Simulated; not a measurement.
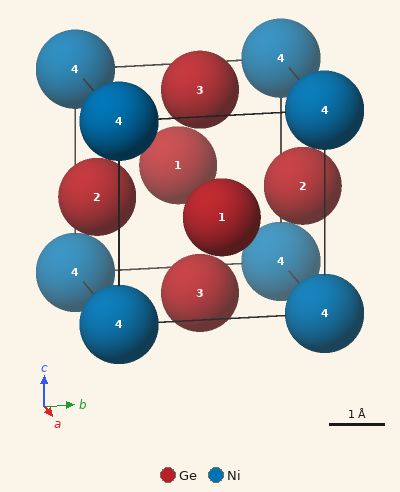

Fig. 1: The structure (spheres-only view of the cell of the calculation, seen slightly off an axis; atoms are numbered from 1 in the order of the input). An atom can appear more than once, as a periodic image.

**NiGe$_{3}$: single-point calculation**

System: NiGe$_{3}$ (Pm-3m, 4 atoms in the cell).
Method: DFT PBEsol, scalar-relativistic, plane waves, PAW, spin-polarised.

The structure was built on a prototype by a generator; it need not be a known phase. Figures and captions count atoms from 1; the log counts them from 0 in places.

### Output
```
Engine: dft, aarch64-unknown-linux-gnu
Pseudopotentials: kind: paw
Pseudopotential: Ge, paw, valence charge 14, recommended cutoff 420 eV (normal), Ge.paw
Pseudopotential: Ni, paw, valence charge 18, recommended cutoff 420 eV (normal), Ni.paw
Functional definition: PBEsol
  exchange = pbesol_x
  correlation = pbesol_c
Crystal: 4 atoms, lattice volume = 55.943 Å³
Basis set: ecut = 420 eV, 1045 PW (Γ), exchange–correlation on 54×54×54 points (8 copies of the dense FFT grid, shifted against one another)
Bands: 37, of which v1, the nominal top of the filled ones, is band 30 counted from 1 (29 counted from 0)
Symmetry: 48 space group operations
Space group: Pm-3m (ITA 221), of the structure as read, at distance tolerance 3.8e-5 Å
Magnetic group: BNS 221.92 (UNI 1594), of the structure as read, at distance tolerance 3.8e-5 Å
k-points: 20 of 216
Non-local potential: Ge, projectors of the file, l = 0: 2, l = 1: 2, l = 2: 3, l = 3: 1
Non-local potential: Ni, projectors of the file, l = 0: 3, l = 1: 2, l = 2: 3, l = 3: 1
PAW form: soft (Blöchl's): semilocal exchange-correlation on the pseudo side does not see the compensation charge
PAW frozen core: Ge, regenerated for the run's functional, and the local potential with it (the file was generated under x = pbe(κ = 0.804, μ = 0.2195149727645171), c = pbe(β = 0.06672455060314922))
PAW frozen core: Ni, regenerated for the run's functional, and the local potential with it (the file was generated under x = pbe(κ = 0.804, μ = 0.2195149727645171), c = pbe(β = 0.06672455060314922))
PAW one-centre angular grid: Ge, 590 points (default); XC on 64 Gauss nodes
PAW one-centre angular grid: Ni, 590 points (default); XC on 64 Gauss nodes
Initial density: superposition of atomic densities (chi_scale 0.1, normalization cell)
Starting moments: Σ|m| = 1 μB on 1 of 4 sites
Initial wavefunctions: pseudopotential atomic-orbital guess
Functional: x = pbesol(κ = 0.804, μ = 0.12345679012345678), c = pbesol(β = 0.046)
SCF iter   1: F=—  HF=-18565.568661 eV  |F-HF|=—  |Δ(HF+E_count)|=         —  Δρ=1.28e-1 (↑2.87e-2 ↓1.28e-1)  dr2=1.21e1  dr2_m=1.36e0  M=0.124 μB ∫|m|=0.167 μB  β_m=0.30  ethr=3.10e-3  ⟨swp⟩=5.2  Hψ=4913  notcnv=0
preconditioner: auto → Kerker (q_TF=auto, 2.760 Å⁻¹)  [metal: Δε(μ)=0.052 eV  Ē_g=20.087 eV  σ=0.100 eV  W_gap=0.28  n_scr=18 (ndim 8)  ℏωp=35.8 eV  f_vac=0.000  D(μ)=2.67/eV (n_scr^D=26)]
spin=Collinear: Kerker preconditioning applied to the charge; magnetization (m = ρ↑ − ρ↓) channel mixes plain (no charge-response kernel on spin).
SCF iter   2: F=—  HF=-18564.587060 eV  |F-HF|=—  |Δ(HF+E_count)|=   9.82e-1  Δρ=4.89e-2 (↑4.89e-2 ↓1.67e-2)  dr2=9.07e-1  dr2_m=2.10e-1  M=0.485 μB ∫|m|=0.485 μB  β_m=0.30  ethr=3.10e-3  ⟨swp⟩=2.9  Hψ=3292  notcnv=0  defer=64
SCF iter   3: F=—  HF=-18564.396172 eV  |F-HF|=—  |Δ(HF+E_count)|=   1.91e-1  Δρ=4.05e-2 (↑1.15e-2 ↓4.05e-2)  dr2=1.16e0  dr2_m=2.87e-1  M=0.323 μB ∫|m|=0.324 μB  β_m=0.30  ethr=1.51e-3  ⟨swp⟩=2.0  Hψ=3150  notcnv=0  defer=70
SCF iter   4: F=—  HF=-18564.423379 eV  |F-HF|=—  |Δ(HF+E_count)|=   2.72e-2  Δρ=5.30e-2 (↑5.30e-2 ↓3.76e-2)  dr2=3.75e0  dr2_m=3.22e-2  M=0.417 μB ∫|m|=0.422 μB  β_m=0.30  ethr=1.51e-3  ⟨swp⟩=2.8  Hψ=2125  notcnv=0  defer=70
SCF iter   5: F=—  HF=-18564.214232 eV  |F-HF|=—  |Δ(HF+E_count)|=   2.09e-1  Δρ=1.40e-2 (↑1.40e-2 ↓1.23e-2)  dr2=4.22e-3  dr2_m=8.79e-2  M=0.338 μB ∫|m|=0.339 μB  β_m=0.30  ethr=1.51e-3  ⟨swp⟩=2.0  Hψ=2154  notcnv=0  defer=69
SCF iter   6: F=—  HF=-18564.231440 eV  |F-HF|=—  |Δ(HF+E_count)|=   1.72e-2  Δρ=1.89e-2 (↑1.89e-2 ↓1.72e-3)  dr2=1.54e-1  dr2_m=4.97e-2  M=0.322 μB ∫|m|=0.322 μB  β_m=0.30  ethr=7.03e-6  ⟨swp⟩=2.0  Hψ=2773  notcnv=0  defer=69
SCF iter   7: F=—  HF=-18564.222187 eV  |F-HF|=—  |Δ(HF+E_count)|=   9.25e-3  Δρ=9.72e-3 (↑9.58e-3 ↓9.72e-3)  dr2=6.42e-4  dr2_m=4.75e-2  M=0.278 μB ∫|m|=0.279 μB  β_m=0.30  ethr=7.03e-6  ⟨swp⟩=2.0  Hψ=2792  notcnv=0  defer=69
Mixer restart at iter 7: flushing history
spin-set hold released at iteration 7 (site moments contracting): the magnetisation degrees of freedom join the quasi-Newton model from the next iteration; the mixer history was flushed
SCF iter   8: F=—  HF=-18564.226387 eV  |F-HF|=—  |Δ(HF+E_count)|=   4.20e-3  Δρ=1.04e-2 (↑6.96e-3 ↓1.04e-2)  dr2=3.70e-3  dr2_m=3.87e-2  M=0.244 μB ∫|m|=0.245 μB  β_m=0.65  ethr=1.07e-6  ⟨swp⟩=2.5  Hψ=2999  notcnv=0  defer=69
SCF iter   9: F=—  HF=-18564.235642 eV  |F-HF|=—  |Δ(HF+E_count)|=   9.25e-3  Δρ=9.15e-3 (↑9.15e-3 ↓1.66e-3)  dr2=2.41e-2  dr2_m=1.46e-2  M=0.188 μB ∫|m|=0.190 μB  β_m=0.35  ethr=1.07e-6  ⟨swp⟩=2.5  Hψ=2839  notcnv=0  defer=69
SCF iter  10: F=—  HF=-18564.236063 eV  |F-HF|=—  |Δ(HF+E_count)|=   4.21e-4  Δρ=3.57e-3 (↑3.57e-3 ↓3.23e-3)  dr2=7.48e-5  dr2_m=5.92e-3  M=0.116 μB ∫|m|=0.118 μB  β_m=0.68  ethr=1.07e-6  ⟨swp⟩=2.1  Hψ=2693  notcnv=0  defer=69
SCF iter  11: F=—  HF=-18564.238056 eV  |F-HF|=—  |Δ(HF+E_count)|=   1.99e-3  Δρ=2.34e-3 (↑2.34e-3 ↓1.92e-3)  dr2=7.11e-3  dr2_m=5.91e-5  M=0.026 μB ∫|m|=0.027 μB  β_m=0.84  ethr=1.25e-7  ⟨swp⟩=2.5  Hψ=2752  notcnv=0  defer=69
SCF iter  12: F=—  HF=-18564.238300 eV  |F-HF|=—  |Δ(HF+E_count)|=   2.44e-4  Δρ=1.82e-3 (↑1.67e-3 ↓1.82e-3)  dr2=5.09e-3  dr2_m=6.83e-6  M=0.004 μB ∫|m|=0.005 μB  β_m=0.81  ethr=1.25e-7  ⟨swp⟩=2.0  Hψ=2638  notcnv=0  defer=69
SCF iter  13: F=—  HF=-18564.237880 eV  |F-HF|=—  |Δ(HF+E_count)|=   4.20e-4  Δρ=2.59e-4 (↑2.59e-4 ↓1.49e-4)  dr2=5.23e-6  dr2_m=2.06e-5  M=-0.004 μB ∫|m|=0.004 μB  β_m=0.71  ethr=1.25e-7  ⟨swp⟩=2.1  Hψ=2640  notcnv=0  defer=69
SCF iter  14: F=—  HF=-18564.237883 eV  |F-HF|=—  |Δ(HF+E_count)|=   3.15e-6  Δρ=6.42e-5 (↑6.42e-5 ↓4.44e-5)  dr2=3.68e-6  dr2_m=4.28e-7  M=0.002 μB ∫|m|=0.002 μB  β_m=0.85  ethr=8.71e-9  ⟨swp⟩=2.0  Hψ=2544  notcnv=0  defer=69
SCF iter  15: F=—  HF=-18564.237884 eV  |F-HF|=—  |Δ(HF+E_count)|=   7.39e-7  Δρ=2.29e-5 (↑2.14e-5 ↓2.29e-5)  dr2=9.14e-9  dr2_m=2.51e-7  M=0.001 μB ∫|m|=0.001 μB  β_m=0.93  ethr=1.67e-10  ⟨swp⟩=8.1  Hψ=6556  notcnv=0
iter 16 did not close the SCF: its close was put off for a magnetic moment that had not settled (scf_convergence_deferred on its scf_iter line)
SCF iter  16: F=-18564.237884 eV  HF=-18564.237884 eV  |F-HF|=7.69e-9  |Δ(HF+E_count)|=   1.70e-7  Δρ=3.73e-6 (↑3.73e-6 ↓1.41e-6)  dr2=9.98e-9  dr2_m=1.17e-9  M=0.000 μB ∫|m|=0.000 μB  β_m=0.96  ethr=1.52e-11  ⟨swp⟩=3.9  Hψ=4414  notcnv=0
SCF iter  17: F=-18564.237884 eV  HF=-18564.237884 eV  |F-HF|=5.93e-10  |Δ(HF+E_count)|=  5.78e-10  Δρ=8.21e-7 (↑4.37e-7 ↓8.21e-7)  dr2=6.58e-10  dr2_m=3.36e-11  M=0.000 μB ∫|m|=0.000 μB  ethr=1.52e-11  ⟨swp⟩=1.9  Hψ=3586  notcnv=0
WARN: the starting moments were not kept: the SCF closed with an absolute magnetisation of 1.6e-5 μB, where they sum to 1 μB in size (1 site). That is at most 0.1 of that sum. Measured as dr2_m measures the in/out step, that magnetisation stands 1.8e-10 eV from none, at or under the dr2_threshold of 1.0e-7 eV: it is no larger than a step whose dr2_m would equal this threshold. The system may hold no moment; this SCF shows only that its start led to no more than that. To try another start: raise the starting moments (crystal.atoms[].spin, magnetization.per_species, magnetization.initial_magnetization, or on a non-collinear deck that types none of these the spinor_matrix: blocks that start its atoms; where the total moment is fixed, keep their sum and leave initial_magnetization as it is; typed ones take the place of any that the run laid by itself, positive ones on a crystal's lanthanoids without a Hubbard term where scf.initial_density.shell_occupations: [] is typed) or, if the notice of its spin-set hold's release reads "site moments contracting" or "site moments show no strong build", lengthen the hold (scf.mixing.spin_hold: { on: { confirm: 4 } }). Each may lead to a state that holds a moment. A second SCF, from the converged charge density, with the starting moments and any scf.initial_density.shell_occupations laid on it anew, would have followed, and was not run: the deck does not ask for one (magnetization.retry_lost_moments is false, the default). To let it run, set magnetization.retry_lost_moments: true and run the deck again, where that key's refused combinations let it; where memory then withholds it, that run's warning says so.
SCF 1 converged in 17 iterations: F = -18564.237884 eV  dr2 = 6.58e-10
  greatest PAW one-centre occupation: 1.001 electrons in one spin orbital (limit 2), on the Ni atom at site 3 (counted from 0), in its partial waves of l = 1
```

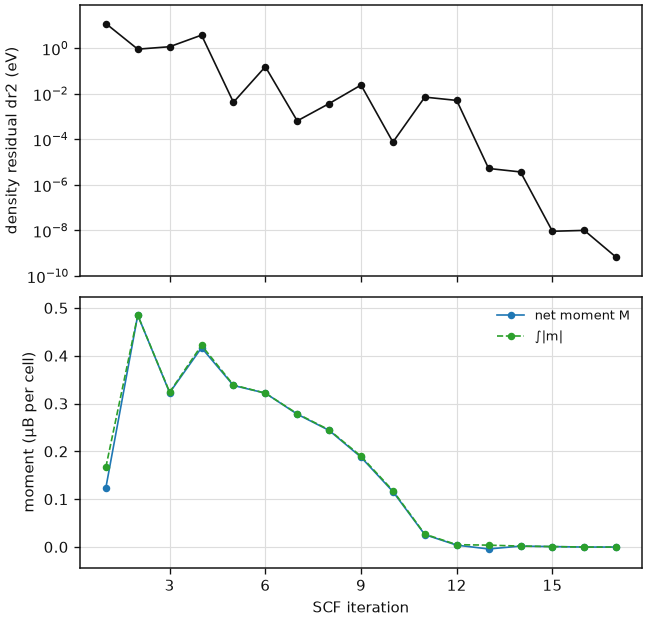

Fig. 2: Convergence of the self-consistent field: density residual dr2 and magnetic moment against the SCF iteration. The residual falls unevenly and jumps up by a factor of two or more 5 times on the way down. The net moment goes from 0.1 to 0.0 μB per cell, and ∫|m| falls to zero.

```
SCF converged after 17 iterations
Magnetization: 0.0000 μB (30.0000 up, 30.0000 down)
Absolute magnetization: 0.0000 μB (∫|ρ↑−ρ↓|, with the PAW one-centre terms)
Spin contamination: 0.0000 ħ² per cell (⟨S²⟩ above its minimum at these occupations)
Per-site moments (μB) at R_I (Å): [(1.5512140829306467e-6, 1.1155544303119136), (1.551214083072586e-6, 1.1155544303119136), (1.5512140831456755e-6, 1.1155544303119136), (8.68763078978993e-6, 1.1155544303119136)]
Free energy (F): -18564.237884 eV
Harris-Foulkes:  -18564.237884 eV  (|F-HF|=5.93e-10)
Internal energy: -18564.220262 eV  (E = F + TS)
E sigma→0 (E₀):  -18564.229073 eV
Entropy (-TS):   -0.017622 eV (-4.405 meV/atom)
Fermi energy:    15.428921 eV
--- Per-component energies (eV) ---
  E_band       = -496.419377
  E_kinetic    = 627.490429
  E_local      = -9607.522363  (includes V_loc(G=0)·N_el)
  E_nonlocal   = 1900.585804
  E_hartree    = 4178.278049
  E_xc         = -314.269314
  E_vxc        = -309.630512  (∫ρ·V_xc dr)
  E_paw        = -7532.807717  (= ΣΔE_a)
  E_vpaw       = -1463.898818  (= ΣTr[D̂ρ^β])
  E_aug_tail   = 0.001891  (compensation charges beyond the density's cutoff)
  E_ewald      = -7818.928139
  E_core_change = 2.951098  (= ΣΔE_core)
  E_smearing   = -0.017622  (= −TS)
  E_closure    = 0.000000  (closes the sum)
  Σ components = -18564.237884   (vs F -18564.237884, Δ=0.00e0)
--- Forces (eV/Å), atoms counted from 1 ---
  atom   1  Ge     0.00000000    -0.00000000     0.00000000
  atom   2  Ge     0.00000000    -0.00000000     0.00000000
  atom   3  Ge     0.00000000     0.00000000     0.00000000
  atom   4  Ni    -0.00000000     0.00000000     0.00000000
  max |Σ_I F_I| component: 1.09e-28 eV/Å
--- Stress (GPa, compression-positive) ---
       13.739752       0.000000       0.000000
        0.000000      13.739752       0.000000
        0.000000       0.000000      13.739752
  P = ⅓ Tr σ = 13.7398 GPa (137.398 kbar)
--- Band table (eV; the first three rows and the last of 40) ---
  k-point 0 ↑: bands = ["-87.1818", "-47.7579", "-47.7579", "-47.7579", "-9.4962", "-9.4962", "-9.4962", "-9.4912", "-9.3702", "-9.3702", "-9.2703", "-9.2703", "-9.2703", "-9.2423", "-9.2423", "-9.1607", "-9.1488", "-9.1488", "-9.1488", "0.7701", "10.0137", "10.0137", "10.9411", "10.9411", "10.9411", "13.6583", "13.6583", "13.6583", "14.7950", "14.7950", "15.5813", "19.3283", "19.3283", "19.3283", "21.7573", "21.7573", "21.7573"]
  k-point 1 ↑: bands = ["-87.1818", "-47.7581", "-47.7579", "-47.7579", "-9.4928", "-9.4754", "-9.4752", "-9.4752", "-9.3675", "-9.3568", "-9.2735", "-9.2711", "-9.2711", "-9.2544", "-9.2420", "-9.1728", "-9.1728", "-9.1715", "-9.1488", "1.0470", "7.8729", "10.2436", "11.1119", "11.1119", "12.3520", "13.6677", "13.7038", "13.7038", "14.4066", "14.9966", "16.9406", "18.6156", "18.6156", "18.7042", "20.2468", "21.1536", "21.1536"]
  k-point 2 ↑: bands = ["-87.1818", "-47.7583", "-47.7579", "-47.7579", "-9.4857", "-9.4367", "-9.4172", "-9.4172", "-9.3609", "-9.3234", "-9.2869", "-9.2803", "-9.2771", "-9.2771", "-9.2417", "-9.2326", "-9.2326", "-9.1994", "-9.1488", "1.8528", "5.5230", "10.9163", "11.4743", "11.4743", "13.3439", "13.3493", "13.6866", "14.0164", "14.0164", "15.2932", "16.7388", "16.7388", "17.9896", "18.0091", "20.4813", "21.7713", "21.7713"]
  k-point 19 ↓: bands = ["-87.1817", "-47.7583", "-47.7583", "-47.7583", "-9.4243", "-9.4243", "-9.4243", "-9.3904", "-9.3844", "-9.3844", "-9.3844", "-9.2711", "-9.2711", "-9.2711", "-9.2396", "-9.2396", "-9.1654", "-9.1654", "-9.1654", "6.9713", "6.9713", "6.9713", "8.0651", "9.7413", "9.7413", "9.7413", "13.9718", "13.9718", "14.1169", "14.5398", "14.5398", "14.5398", "24.9920", "24.9920", "25.4198", "25.4198", "25.4198"]
--- Löwdin populations: 4 sites ---
  site symbol       q [e]    m [muB]
     0     Ge     14.0706     0.0000
     1     Ge     14.0706     0.0000
     2     Ge     14.0706     0.0000
     3     Ni     17.5106     0.0000
  spilling = 0.004627 (of n_electrons = 60.000000)
```

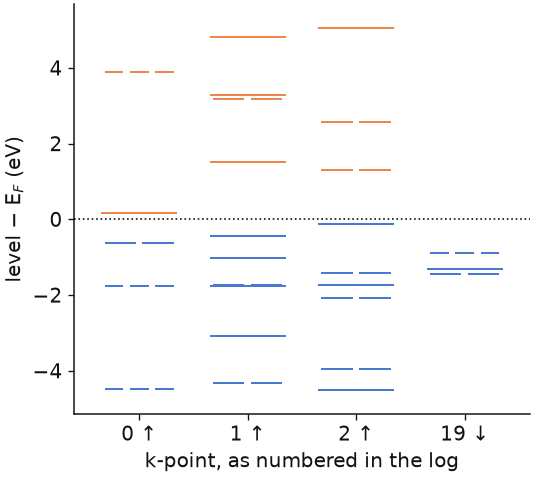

Fig. 3: Kohn–Sham levels near the Fermi level (dotted) at the few k-points that the log prints; levels within 0.02 eV of each other stand side by side. The system is metallic on the full mesh.

This output came from the following input.

### The input
```yaml
crystal:
  lattice:
    - [3.824562921, 0.0, 0.0]
    - [0.0, 3.824562921, 0.0]
    - [0.0, 0.0, 3.824562921]
  atoms:
    - { symbol: Ge, position: [0.0, 0.5, 0.5] }
    - { symbol: Ge, position: [0.5, 0.0, 0.5] }
    - { symbol: Ge, position: [0.5, 0.5, 0.0] }
    - { symbol: Ni, position: [0.0, 0.0, 0.0], spin: 1.0 }
basis:
  ecutwfc: 420
kpoints:
  mp_grid: { grid: [6, 6, 6] }
hamiltonian:
  xc: pbesol
scf:
  occupations: { method: gaussian, width: 0.1 }
  lower_state_search: "off"
output:
  forces: true
  stress: true
  eigenvalues: true
  populations: true
magnetization:
  spin_polarized: true
```

Launch command:
```bash
dft run input.yaml --threads 1 --pin off --max-ram 2560MiB --backend cpu --events-out ev --progress --plain --runs-dir out
```

### Results in brief

```tsv
quantity	value
outcome	converged
space group (tolerance 0.01 Å)	Pm-3m (221)
electrons treated	60
free energy	−18564.2379 eV
Fermi energy	15.429 eV
gap on the k-point mesh	none (metallic)
net moment of the cell	0.00 μB
integrated absolute moment	0.00 μB
pressure	13.74 GPa
largest force (length of the vector)	under 0.001 eV/Å
hardware	1 thread of Arm Neoverse V2, 24 GiB of memory available, shared host
wall time	9.8 s
peak memory	0.36 GiB
```

### Notes

Warnings of the run: starting moments were lost or changed. The cell is under a pressure of 13.7 GPa at this level, so it is not at its volume of zero pressure.
